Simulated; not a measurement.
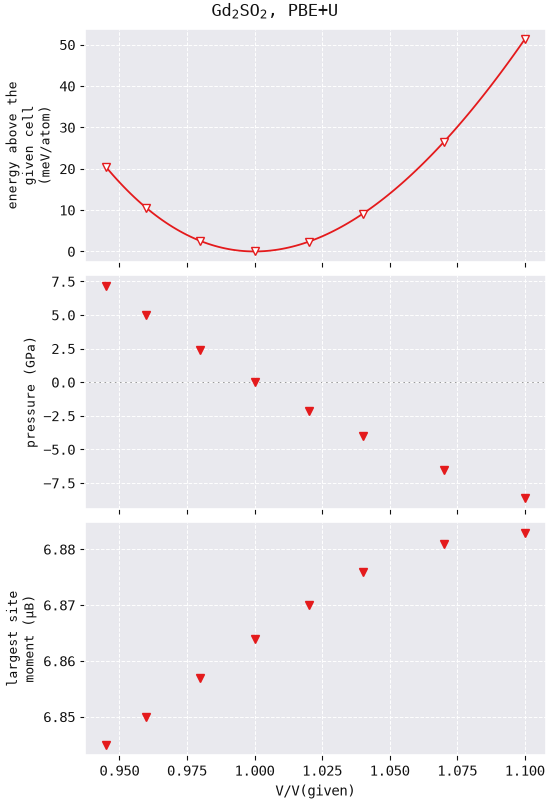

Calculation: plane-wave density functional theory, PAW datasets, Gaussian smearing 0.05 eV: equation of state, the given cell scaled in volume with shape and atoms relaxed at each volume (as far as symmetry leaves them free); third-order Birch-Murnaghan fit. Level: PBE+U, collinear spin. Hubbard U_eff: Gd 6 eV. The state reached is ferromagnetic.

| setting | value |
| --- | --- |
| PAW set | soft_2 |
| wave cutoff | 420 eV |
| k mesh | 6×6×4 |

Cell as given: a = 3.878 Å, b = 3.878 Å, c = 6.709 Å, α = 90.00°, β = 90.00°, γ = 120.00°; 5 atoms.

Energy above the given cell, pressure and largest site moment against V/V(given) for Gd₂SO₂, space group P-3m1 (No. 164) (cell built by us, not taken from a database).

V(given) is 17.48 Å³/atom.

A third-order Birch–Murnaghan fit gives V0 = 17.48 Å³/atom, B0 = 112 GPa and B′ = 4.4. The energy above the given cell is 20.46 meV/atom at V/V(given) 0.945 and 51.33 meV/atom at 1.100; the lowest computed point is at V/V(given) 1.000 (0.00 meV/atom). The pressure falls from 7.2 GPa at V/V(given) 0.945 to −8.6 GPa at 1.100, and changes sign near 1.000. The largest site moment rises from 6.845 μB at V/V(given) 0.945 to 6.883 μB at 1.100.

Caveats: another magnetic order tried lies slightly lower; not tested for a lower state; state of the open shells carried from another run.

Timing: 8 of the runs behind this (inputs of 5 atoms) needed 13 to 23 s of wall time each (median 19 s), on 4 threads of Arm Neoverse V2. Launch command: `dft run input.yaml --threads 4 --pin off --max-ram 8192MiB --backend cpu --events-out ev --progress --plain --runs-dir out`. The hosts were shared, so the times are rough. The program was a development build.
